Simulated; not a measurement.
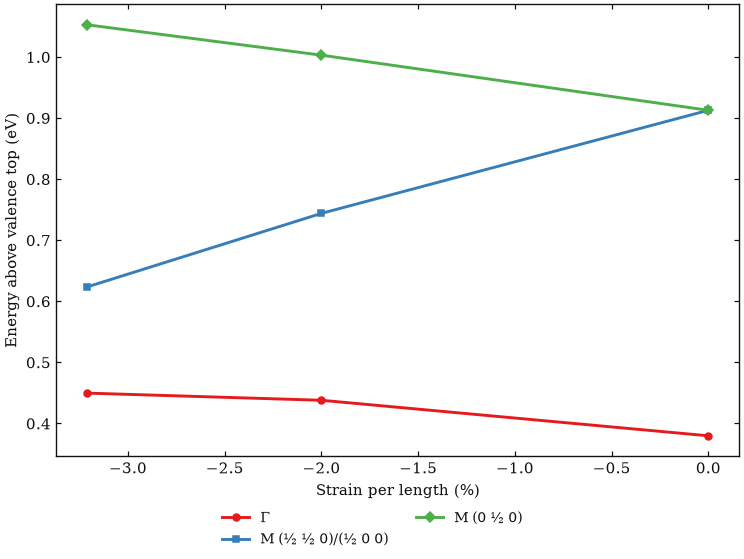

Lowest conduction level at each named k point, counted from the valence-band top at Γ.

System: hexagonal-diamond (lonsdaleite-type) Ge, space group P6_3/mmc (No. 194), 4 atoms in the cell, relaxed with r2SCAN; unstrained, a = 3.998 Å, c = 6.593 Å (hexagonal axes). The cell is strained along x with the other two lengths held, and the atoms are relaxed again with r2SCAN. Points keep the names of the unstrained cell; those that the strain makes unlike carry their reduced coordinates. HSE06, built-in PAW set, no spin polarisation, no spin-orbit coupling, 6×6×4 k mesh, 420 eV cutoff, Fermi-Dirac smearing of 0.02 eV.

### How does the strain split the M points of the conduction band?

Unstrained, the M points are equivalent. At −3.21 % the lowest conduction level is 0.62 eV at M (½ ½ 0)/(½ 0 0) and 1.05 eV at M (0 ½ 0) above the valence top, a splitting of 0.43 eV, or 134 meV for each 1 % of strain on average.

### Which of these conduction levels is lowest, and does that change?

The lowest is the one at Γ, over the whole range, so among these points the gap stays direct.

The values:
| strain | Γ (eV) | M (½ ½ 0)/(½ 0 0) (eV) | M (0 ½ 0) (eV) |
| --- | --- | --- | --- |
| −3.21 % | 0.45 | 0.62 | 1.05 |
| −2 % | 0.44 | 0.74 | 1.00 |
| 0 % | 0.38 | 0.91 | 0.91 |

The strain splits the twofold valence top at Γ, and levels count from its highest part. Spin-orbit coupling is left out, which matters for Ge. The k mesh is thin for exact exchange. The PAW data sets were made with another functional. The cell was built by a generator and needn't be a form met in nature.

Run times: 3 timed runs behind this (HSE06 single point; inputs of 4 atoms) needed 73 s to 4.2 min of wall time each, on 2 to 4 threads of Arm Neoverse V2 (where recorded). Some hosts were shared, and the program was a development build.
